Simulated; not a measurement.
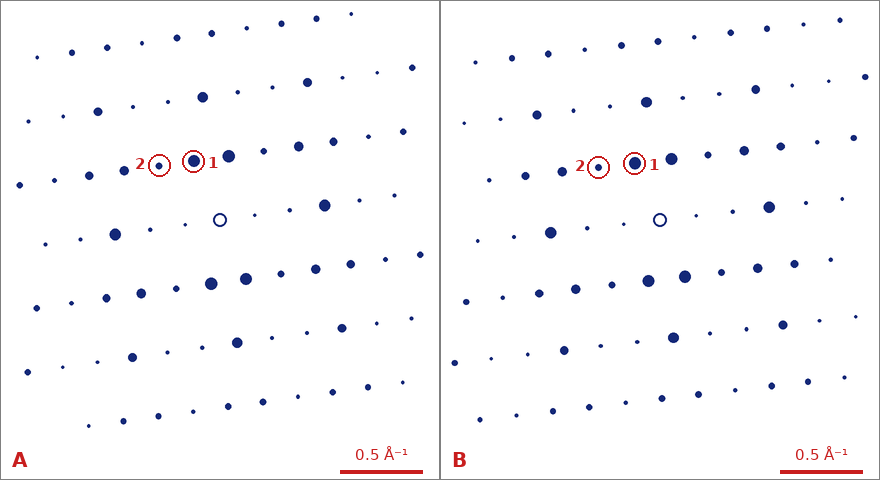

Kinematic electron diffraction patterns (200 kV, B = 0.5 Å², same scale) along [101] of the run's own cell, for the start and the end of one relaxation of Sb2Au with DFT PBE, scalar-relativistic, plane waves, PAW. k mesh 12×12×14. The start is a generated model structure, and the relaxation ends in the nearest stationary point of its symmetry, not necessarily the ground state. Spot 1 is -1 0 1 and spot 2 is -1 -1 1 in both.

Start structure:

```
CELL_PARAMETERS angstrom
5.12810 0.00000 0.00000
-2.56405 4.44106 0.00000
0.00000 0.00000 3.25988
ATOMIC_POSITIONS crystal
Sb 0.33333 0.66667 0.50000
Sb 0.66667 0.33333 0.50000
Au 0.00000 0.00000 0.00000
```

**Which pattern belongs to the start structure, and which to the relaxed one?**

B is the start: its cell gives d(1) = 2.628 Å, d(2) = 2.015 Å and an angle of 25.7°. A is the relaxed structure, with d(1) = 2.528 Å (-3.8 %), d(2) = 2.000 Å (-0.7 %) and 24.6°.

**What did the relaxation do to the structure and the energy?**

The volume changed by +0.5 % to 24.87 Å³ an atom; the fractional coordinates hardly changed; the space group stayed P6/mmm (No. 191); the free energy fell by 58 meV an atom. Relaxed cell: a = 5.342 Å, b = 5.342 Å, c = 3.019 Å, α = 90.00°, β = 90.00°, γ = 120.00°.

Time and hardware: the PBE cell relaxation behind this (3 atoms in its input) needed 2.6 min on one thread of Intel Xeon Platinum 8259CL (Skylake/Cascade Lake), with a peak memory of 0.58 GiB. The command was `dft run input.yaml --threads 1 --pin off --max-ram 2560MiB --backend cpu --events-out ev --progress --plain --runs-dir out`. The host was shared, so the time is rough. The program was a development build.
